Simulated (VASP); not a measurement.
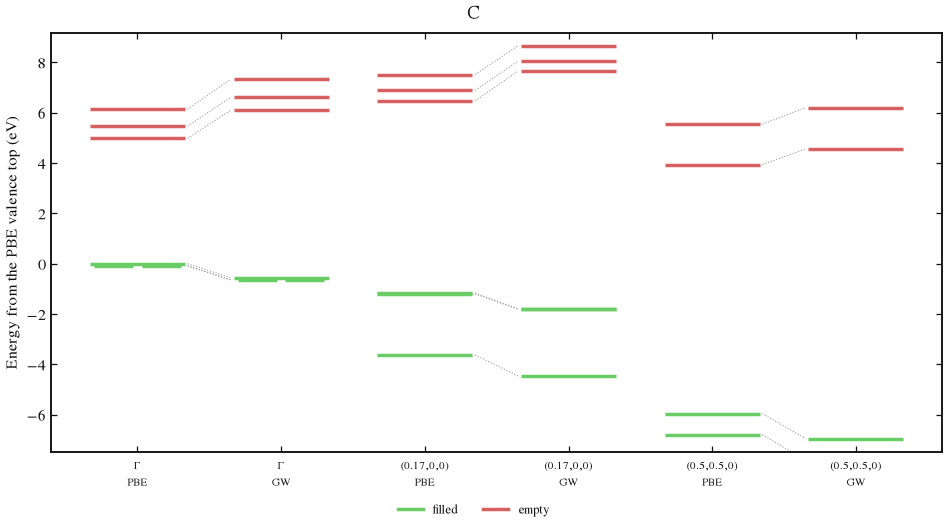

Kohn-Sham (PBE) and quasiparticle levels side by side at points of the k mesh; filled and empty levels have different colours.

Input of the run:

INCAR:
```
ENCUT = 500.000000
ENCUTGW = 150.000000
SIGMA = 0.010000
EDIFF = 1.00e-07
ALGO = EVGW0
GGA = PE
PREC = Accurate
PRECFOCK = Fast
ISMEAR = 0
ISTART = 1
NBANDS = 51
NELM = 120
NOMEGA = 64
NBANDSGW = 12
LASPH = .TRUE.
LCHARG = .FALSE.
LWAVE = .FALSE.
LREAL = .FALSE.
NELMGW = 3
ENCUTGWSOFT = 150
```

KPOINTS:
```
KPOINTS created by Atomic Simulation Environment
0
Gamma
6 6 6
0 0 0
```

POSCAR:
```
C
 1.0000000000000000
     0.0356024828000000    1.7801241423000000    1.7801241423000000
     1.7801241423000000    0.0356024828000000    1.7801241423000000
     1.8157266250999999    1.8157266250999999    0.0000000000000000
 C
   2
Cartesian
  0.0000000000000000 -0.0000000000000000  0.0011541416675891
  0.9078633125500000  0.9078633125500000  0.8889079294824110
```

Run as:
```bash
mpirun -np 1 vasp_std
```

System: C, space group Imma, 2 atoms in the cell, diamond type, shear (xy) strain +4.0%.

Method: G0W0 (first step of an eigenvalue-self-consistent GW0 run) on PBE, plane waves, PAW, 6×6×6 k mesh, 500 eV cutoff, Gaussian smearing of 0.01 eV (VASP 6.6.1).

Q: By how much does GW open the gap?

A: The gap on the mesh goes from 3.94 eV in PBE to 5.11 eV, an opening of 1.17 eV.

Q: How is the correction shared between the two band edges?

A: The valence top moves by −0.55 eV and the conduction bottom by +0.62 eV.

These values hold for 47 empty bands and a screening cutoff of 150 eV on this mesh, not for the basis limit.

Run time: the VASP run behind this (2 atoms in its input) needed 9.6 min of wall time on one MPI rank of Intel Xeon Platinum 8488C. The host was shared, so the time is rough.
